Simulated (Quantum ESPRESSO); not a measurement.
# Single-point calculation, with input and output: GaAs (part 1 of 2)

System: GaAs (Amm2, 2 atoms in the cell).
Method: Kohn-Sham DFT of a periodic cell, PBE, SSSP 1.3 efficiency PBE, no spin polarisation (Quantum ESPRESSO 7.5).

The structure was built on a prototype by a generator; it need not be a known phase. The volume is scaled by 1.06.

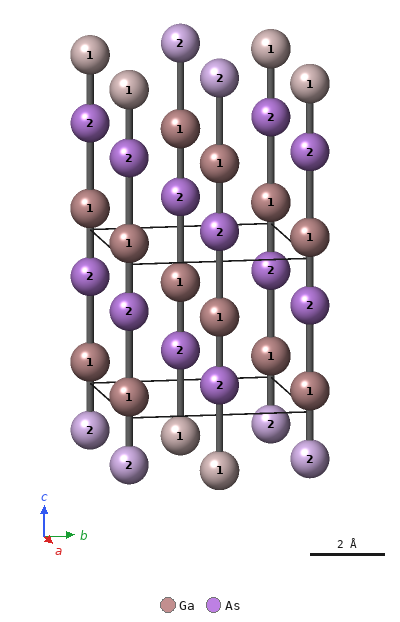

Figure 1. The structure as given in the input (ball-and-stick view of the cell 2 times as large as that of the calculation, set on its symmetry axes, repeated 1 × 1 × 2, seen slightly off an axis; neighbours outside the cell are drawn fainter; atoms are numbered from 1 in the order of the input).

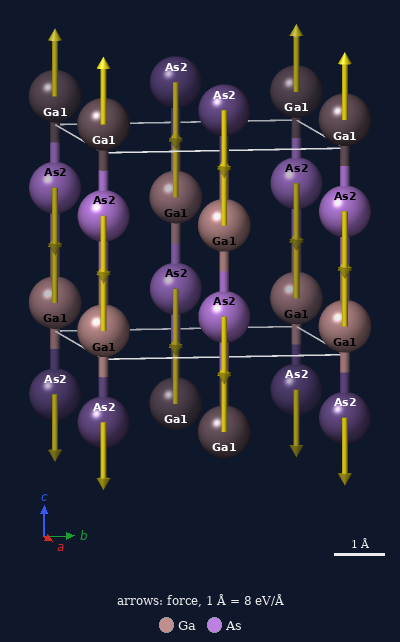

Figure 2. Forces on the atoms as yellow arrows (ball-and-stick view of the cell 2 times as large as that of the calculation, set on its symmetry axes, seen at an oblique angle; neighbours outside the cell are drawn fainter; atoms are numbered from 1 in the order of the input). The largest act on Ga1 (11.14 eV/Å); As2 (11.14 eV/Å). The geometry is not a stationary point of this energy.

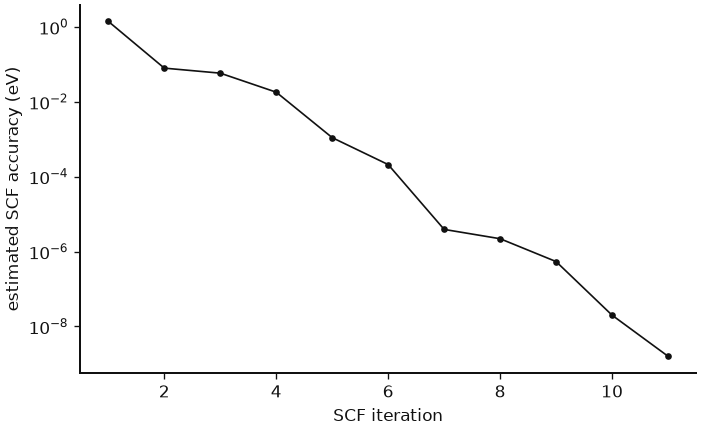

Figure 3. Convergence of the self-consistent field: estimated SCF accuracy against the iteration. The field takes 11 iterations in all.

The input and output of the run follow.

Input:
```
&CONTROL
  calculation = 'scf'
  prefix = 'pwscf'
  outdir = './tmp'
  pseudo_dir = './pseudo'
  tprnfor = .true.
  tstress = .true.
  disk_io = 'nowf'
/
&SYSTEM
  ibrav = 0
  nat = 2
  ntyp = 2
  ecutwfc = 70
  ecutrho = 560
  nbnd = 15
  occupations = 'smearing'
  smearing = 'fd'
  degauss = 0.00367493
/
&ELECTRONS
  conv_thr = 4d-10
  electron_maxstep = 120
  mixing_beta = 0.5
/
ATOMIC_SPECIES
Ga    69.7230 Ga.pbe-dn-kjpaw_psl.1.0.0.UPF
As    74.9216 As.pbe-n-rrkjus_psl.0.2.UPF
CELL_PARAMETERS angstrom
   5.5633417066    0.0000000000    0.0000000000
   0.0000000000    2.5023927938    2.1179014887
   0.0000000000   -2.5023927938    2.1179014887
ATOMIC_POSITIONS crystal
Ga     0.0000000000    0.1380064600    0.1380064600
As     0.0000000000    0.6942999900    0.6942999900
K_POINTS automatic
5 8 8 0 0 0
```

Launched with:
```bash
OMP_NUM_THREADS=1 pw.x -in pw.in > pw.out
```

Output:
```
This program is part of the open-source Quantum ESPRESSO suite
     for quantum simulation of materials; please cite
         "P. Giannozzi et al., J. Phys.:Condens. Matter 21 395502 (2009);
         "P. Giannozzi et al., J. Phys.:Condens. Matter 29 465901 (2017);
         "P. Giannozzi et al., J. Chem. Phys. 152 154105 (2020);
          URL
     in publications or presentations arising from this work. More details at

     file Ga.pbe-dn-kjpaw_psl.1.0.0.UPF: wavefunction(s)  4S renormalized
     Message from routine setup:
     using ibrav=0 with symmetry is DISCOURAGED, use correct ibrav instead

     G-vector sticks info
     --------------------
     sticks:   dense  smooth     PW     G-vecs:    dense   smooth      PW
     Sum        2905    1451    433                89091    31531    5197

     Using Slab Decomposition

     bravais-lattice index     =            0
     lattice parameter (alat)  =      10.5132  a.u.
     unit-cell volume          =     397.9455 (a.u.)^3
     number of atoms/cell      =            2
     number of atomic types    =            2
     number of electrons       =        18.00
     number of Kohn-Sham states=           15
     kinetic-energy cutoff     =      70.0000  Ry
     charge density cutoff     =     560.0000  Ry
     scf convergence threshold =      4.0E-10
     mixing beta               =       0.5000
     number of iterations used =            8  plain     mixing
     Exchange-correlation= PBE
                           (   1   4   3   4   0   0   0)

     celldm(1)=  10.513192  celldm(2)=   0.000000  celldm(3)=   0.000000
     celldm(4)=   0.000000  celldm(5)=   0.000000  celldm(6)=   0.000000

     crystal axes: (cart. coord. in units of alat)
               a(1) = (   1.000000   0.000000   0.000000 )
               a(2) = (   0.000000   0.449800   0.380689 )
               a(3) = (   0.000000  -0.449800   0.380689 )

     reciprocal axes: (cart. coord. in units 2 pi/alat)
               b(1) = (  1.000000  0.000000 -0.000000 )
               b(2) = ( -0.000000  1.111604  1.313409 )
               b(3) = (  0.000000 -1.111604  1.313409 )

     PseudoPot. # 1 for Ga read from file:
     Ga.pbe-dn-kjpaw_psl.1.0.0.UPF
     Pseudo is Projector augmented-wave + core cor, Zval = 13.0
     Generated using "atomic" code by A. Dal Corso  v.5.1
     Shape of augmentation charge: PSQ
     Using radial grid of 1205 points,  6 beta functions with:
                l(1) =   0
                l(2) =   0
                l(3) =   1
                l(4) =   1
                l(5) =   2
                l(6) =   2
     Q(r) pseudized with 0 coefficients

     PseudoPot. # 2 for As read from file:
     As.pbe-n-rrkjus_psl.0.2.UPF
     Pseudo is Ultrasoft + core correction, Zval =  5.0
     Generated using "atomic" code by A. Dal Corso  v.5.0.99 svn rev. 10869
     Using radial grid of 1209 points,  4 beta functions with:
                l(1) =   0
                l(2) =   0
                l(3) =   1
                l(4) =   1
     Q(r) pseudized with 0 coefficients

     atomic species   valence    mass     pseudopotential
     Ga               13.00    69.72300     Ga( 1.00)
     As                5.00    74.92160     As( 1.00)

      4 Sym. Ops. (no inversion) found

   Cartesian axes

     site n.     atom                  positions (alat units)
         1        Ga     tau(   1) = (   0.0000000  -0.0000000   0.1050750  )
         2        As     tau(   2) = (   0.0000000   0.0000000   0.5286244  )

     number of k points=    63  Fermi-Dirac smearing, width (Ry)=  0.0037
                       cart. coord. in units 2pi/alat
        k(    1) = (   0.0000000   0.0000000   0.0000000), wk =   0.0062500
        k(    2) = (   0.0000000  -0.1389506   0.1641761), wk =   0.0250000
        k(    3) = (   0.0000000  -0.2779011   0.3283522), wk =   0.0250000
        k(    4) = (   0.0000000  -0.4168517   0.4925284), wk =   0.0250000
        k(    5) = (   0.0000000   0.5558022  -0.6567045), wk =   0.0125000
        k(    6) = (   0.0000000   0.0000000   0.3283522), wk =   0.0125000
        k(    7) = (   0.0000000  -0.1389506   0.4925284), wk =   0.0250000
        k(    8) = (   0.0000000  -0.2779011   0.6567045), wk =   0.0250000
        k(    9) = (   0.0000000   0.6947528  -0.4925284), wk =   0.0250000
        k(   10) = (   0.0000000   0.5558022  -0.3283522), wk =   0.0250000
        k(   11) = (   0.0000000   0.4168517  -0.1641761), wk =   0.0250000
        k(   12) = (   0.0000000   0.2779011   0.0000000), wk =   0.0125000
        k(   13) = (   0.0000000   0.0000000   0.6567045), wk =   0.0125000
        k(   14) = (   0.0000000  -0.1389506   0.8208806), wk =   0.0250000
        k(   15) = (   0.0000000   0.8337033  -0.3283522), wk =   0.0250000
        k(   16) = (   0.0000000   0.6947528  -0.1641761), wk =   0.0250000
        k(   17) = (   0.0000000   0.5558022   0.0000000), wk =   0.0125000
        k(   18) = (   0.0000000   0.0000000   0.9850567), wk =   0.0125000
        k(   19) = (   0.0000000   0.9726539  -0.1641761), wk =   0.0250000
        k(   20) = (   0.0000000   0.8337033   0.0000000), wk =   0.0125000
        k(   21) = (   0.0000000   0.0000000  -1.3134090), wk =   0.0062500
        k(   22) = (   0.2000000   0.0000000   0.0000000), wk =   0.0125000
        k(   23) = (   0.2000000  -0.1389506   0.1641761), wk =   0.0500000
        k(   24) = (   0.2000000  -0.2779011   0.3283522), wk =   0.0500000
        k(   25) = (   0.2000000  -0.4168517   0.4925284), wk =   0.0500000
        k(   26) = (   0.2000000   0.5558022  -0.6567045), wk =   0.0250000
        k(   27) = (   0.2000000   0.0000000   0.3283522), wk =   0.0250000
        k(   28) = (   0.2000000  -0.1389506   0.4925284), wk =   0.0500000
        k(   29) = (   0.2000000  -0.2779011   0.6567045), wk =   0.0500000
        k(   30) = (   0.2000000   0.6947528  -0.4925284), wk =   0.0500000
        k(   31) = (   0.2000000   0.5558022  -0.3283522), wk =   0.0500000
        k(   32) = (   0.2000000   0.4168517  -0.1641761), wk =   0.0500000
        k(   33) = (   0.2000000   0.2779011   0.0000000), wk =   0.0250000
        k(   34) = (   0.2000000   0.0000000   0.6567045), wk =   0.0250000
        k(   35) = (   0.2000000  -0.1389506   0.8208806), wk =   0.0500000
        k(   36) = (   0.2000000   0.8337033  -0.3283522), wk =   0.0500000
        k(   37) = (   0.2000000   0.6947528  -0.1641761), wk =   0.0500000
        k(   38) = (   0.2000000   0.5558022   0.0000000), wk =   0.0250000
        k(   39) = (   0.2000000   0.0000000   0.9850567), wk =   0.0250000
        k(   40) = (   0.2000000   0.9726539  -0.1641761), wk =   0.0500000
        k(   41) = (   0.2000000   0.8337033   0.0000000), wk =   0.0250000
        k(   42) = (   0.2000000   0.0000000  -1.3134090), wk =   0.0125000
        k(   43) = (   0.4000000   0.0000000   0.0000000), wk =   0.0125000
        k(   44) = (   0.4000000  -0.1389506   0.1641761), wk =   0.0500000
        k(   45) = (   0.4000000  -0.2779011   0.3283522), wk =   0.0500000
        k(   46) = (   0.4000000  -0.4168517   0.4925284), wk =   0.0500000
        k(   47) = (   0.4000000   0.5558022  -0.6567045), wk =   0.0250000
        k(   48) = (   0.4000000   0.0000000   0.3283522), wk =   0.0250000
        k(   49) = (   0.4000000  -0.1389506   0.4925284), wk =   0.0500000
        k(   50) = (   0.4000000  -0.2779011   0.6567045), wk =   0.0500000
        k(   51) = (   0.4000000   0.6947528  -0.4925284), wk =   0.0500000
        k(   52) = (   0.4000000   0.5558022  -0.3283522), wk =   0.0500000
        k(   53) = (   0.4000000   0.4168517  -0.1641761), wk =   0.0500000
        k(   54) = (   0.4000000   0.2779011   0.0000000), wk =   0.0250000
        k(   55) = (   0.4000000   0.0000000   0.6567045), wk =   0.0250000
        k(   56) = (   0.4000000  -0.1389506   0.8208806), wk =   0.0500000
        k(   57) = (   0.4000000   0.8337033  -0.3283522), wk =   0.0500000
        k(   58) = (   0.4000000   0.6947528  -0.1641761), wk =   0.0500000
        k(   59) = (   0.4000000   0.5558022   0.0000000), wk =   0.0250000
        k(   60) = (   0.4000000   0.0000000   0.9850567), wk =   0.0250000
        k(   61) = (   0.4000000   0.9726539  -0.1641761), wk =   0.0500000
        k(   62) = (   0.4000000   0.8337033   0.0000000), wk =   0.0250000
        k(   63) = (   0.4000000   0.0000000  -1.3134090), wk =   0.0125000

     Dense  grid:    89091 G-vectors     FFT dimensions: (  80,  48,  48)

     Smooth grid:    31531 G-vectors     FFT dimensions: (  60,  36,  36)

     Initial potential from superposition of free atoms

     starting charge      17.9968, renormalised to      18.0000
     Starting wfcs are   13 randomized atomic wfcs +    2 random wfcs

     Self-consistent Calculation

     iteration #  1     ecut=    70.00 Ry     beta= 0.50
     Davidson diagonalization with overlap
     ethr =  1.00E-02,  avg # of iterations =  7.6

     Threshold (ethr) on eigenvalues was too large:
     Diagonalizing with lowered threshold

     Davidson diagonalization with overlap
     ethr =  4.65E-04,  avg # of iterations =  6.0

     total energy              =    -295.84153286 Ry
     estimated scf accuracy    <       0.10091159 Ry

     iteration #  2     ecut=    70.00 Ry     beta= 0.50
     Davidson diagonalization with overlap
     ethr =  5.61E-04,  avg # of iterations =  2.1

     total energy              =    -295.86182726 Ry
     estimated scf accuracy    <       0.00578581 Ry

     iteration #  3     ecut=    70.00 Ry     beta= 0.50
     Davidson diagonalization with overlap
     ethr =  3.21E-05,  avg # of iterations =  7.8

     total energy              =    -295.86613489 Ry
     estimated scf accuracy    <       0.00427825 Ry

     iteration #  4     ecut=    70.00 Ry     beta= 0.50
     Davidson diagonalization with overlap
     ethr =  2.38E-05,  avg # of iterations =  1.4

     total energy              =    -295.86637806 Ry
     estimated scf accuracy    <       0.00133469 Ry

     iteration #  5     ecut=    70.00 Ry     beta= 0.50
     Davidson diagonalization with overlap
     ethr =  7.41E-06,  avg # of iterations =  3.8

     total energy              =    -295.86652130 Ry
     estimated scf accuracy    <       0.00008405 Ry

     iteration #  6     ecut=    70.00 Ry     beta= 0.50
     Davidson diagonalization with overlap
     ethr =  4.67E-07,  avg # of iterations =  6.4

     total energy              =    -295.86659937 Ry
     estimated scf accuracy    <       0.00001517 Ry

     iteration #  7     ecut=    70.00 Ry     beta= 0.50
     Davidson diagonalization with overlap
     ethr =  8.43E-08,  avg # of iterations =  4.4

     total energy              =    -295.86660450 Ry
     estimated scf accuracy    <       0.00000029 Ry

     iteration #  8     ecut=    70.00 Ry     beta= 0.50
     Davidson diagonalization with overlap
     ethr =  1.62E-09,  avg # of iterations =  7.1

     total energy              =    -295.86660543 Ry
     estimated scf accuracy    <       0.00000016 Ry

     iteration #  9     ecut=    70.00 Ry     beta= 0.50
     Davidson diagonalization with overlap
     ethr =  8.71E-10,  avg # of iterations =  1.2

     total energy              =    -295.86660544 Ry
     estimated scf accuracy    <       0.00000004 Ry

     iteration # 10     ecut=    70.00 Ry     beta= 0.50
     Davidson diagonalization with overlap
     ethr =  2.11E-10,  avg # of iterations =  2.7

     total energy              =    -295.86660544 Ry
     estimated scf accuracy    <          1.5E-09 Ry

     iteration # 11     ecut=    70.00 Ry     beta= 0.50
     Davidson diagonalization with overlap
     ethr =  8.13E-12,  avg # of iterations =  6.5

     End of self-consistent calculation

          k = 0.0000 0.0000 0.0000 (  3957 PWs)   bands (ev):

   -12.4621 -11.7338 -11.5996 -11.5241 -11.3881  -9.4772   0.2354   1.6926
     4.3496   5.6062   6.8806   9.2340  11.8633  13.8561  15.5657

          k = 0.0000-0.1390 0.1642 (  3934 PWs)   bands (ev):

   -12.4033 -11.7233 -11.6053 -11.5228 -11.3920  -9.3560   0.4646   0.6121
     3.7744   6.4431   7.3922  10.2595  10.7141  12.8994  15.7784

          k = 0.0000-0.2779 0.3284 (  3937 PWs)   bands (ev):

   -12.2787 -11.7059 -11.6197 -11.5022 -11.4005  -8.9629  -1.6116   1.1336
     4.0138   7.2480   8.1455   8.5161  10.2835  13.9273  15.1411

          k = 0.0000-0.4169 0.4925 (  3927 PWs)   bands (ev):

   -12.1823 -11.7003 -11.6350 -11.4564 -11.4076  -8.3048  -3.6096   2.1532
     4.6699   6.4103   7.7697   8.4956  10.1873  12.2434  14.7694

          k = 0.0000 0.5558-0.6567 (  3920 PWs)   bands (ev):

   -12.1511 -11.7000 -11.6416 -11.4318 -11.4102  -7.8388  -4.5462   2.9357
     5.1463   5.2498   7.1987   9.7212  10.0420  11.5141  13.4527
```

Run time: the PBE single point behind this (2 atoms in its input) needed 2.2 min of wall time on one thread of Intel Xeon Platinum 8259CL (Skylake/Cascade Lake). The host was shared with other jobs.
